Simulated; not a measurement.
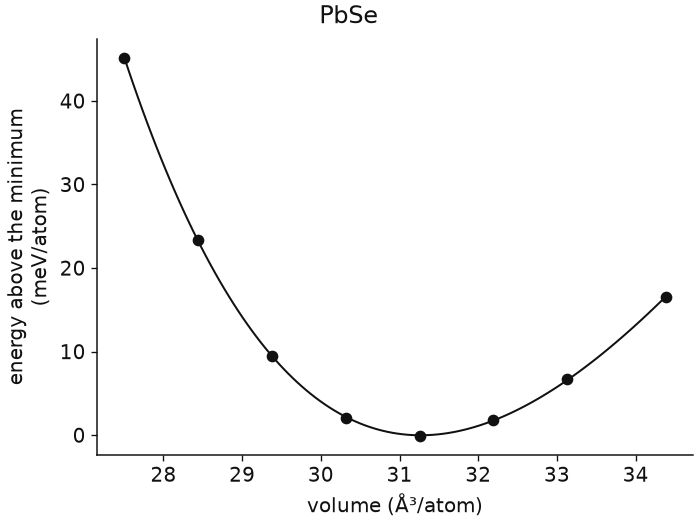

Plotted: energy above the minimum against volume for PbSe, space group P6_3mc (No. 186) (cell built by us, not taken from a database).

The given structure:
```xyz
4
Lattice="4.2672 0.0000 0.0000 -2.1336 3.6955 0.0000 0.0000 0.0000 7.9277" Properties=species:S:1:pos:R:3 pbc="T T T"
Pb    2.1336    1.2318    1.8064
Pb    0.0000    2.4637    5.7702
Se    0.0000    0.0000    4.1382
Se    0.0000    0.0000    0.1743
```

Calculation: third-order Birch-Murnaghan fit to density functional energies at scaled volumes of the given relaxed cell, shape and atoms relaxed at each volume (as far as symmetry leaves them free); energies count from the fitted minimum; plane waves with PAW datasets, Γ-centred k mesh. Level: PBE, no spin polarisation.

- wave cutoff: 420 eV
- k mesh: 6×6×4
- occupations: Gaussian
- smearing width: 0.02 eV

From this curve and the settings, what does the calculation give for the pressure and gap on the k mesh at the same points?

The pressure falls from 4.71 GPa at volume 27.504 Å³/atom to −1.45 GPa at 34.380 Å³/atom, and changes sign near 31.2 Å³/atom. The gap on the k mesh is zero at volume 27.504 Å³/atom and 28.441 Å³/atom and open elsewhere, at most 1.075 eV at 34.380 Å³/atom.

```json
{"volume (Å³/atom)": "27.504", "pressure (GPa)": "4.71", "gap on the k mesh (eV)": "0.000"}
{"volume (Å³/atom)": "28.441", "pressure (GPa)": "2.91", "gap on the k mesh (eV)": "0.000"}
{"volume (Å³/atom)": "29.379", "pressure (GPa)": "1.81", "gap on the k mesh (eV)": "0.240"}
{"volume (Å³/atom)": "30.316", "pressure (GPa)": "0.79", "gap on the k mesh (eV)": "0.508"}
{"volume (Å³/atom)": "31.254", "pressure (GPa)": "-0.01", "gap on the k mesh (eV)": "0.717"}
{"volume (Å³/atom)": "32.192", "pressure (GPa)": "-0.60", "gap on the k mesh (eV)": "0.888"}
{"volume (Å³/atom)": "33.129", "pressure (GPa)": "-1.05", "gap on the k mesh (eV)": "0.974"}
{"volume (Å³/atom)": "34.380", "pressure (GPa)": "-1.45", "gap on the k mesh (eV)": "1.075"}
```

Keep in mind: a crossing between the sampled k points may be missed; coarse k mesh; narrow smearing for a metal.

Wall-clock times with 4 atoms in the input, where recorded: PBE cell relaxation, 20 s; PBE fixed-volume relaxation (7 runs), 37 to 58 s each. They ran on one thread of Arm Neoverse V1. Launch command: `dft run input.yaml --threads 1 --pin off --max-ram 3072MiB --backend cpu --events-out ev --progress --plain --runs-dir out`. The times give a sense of scale, and aren't a controlled comparison. The hosts were shared, so the times are rough. The program was a development build.
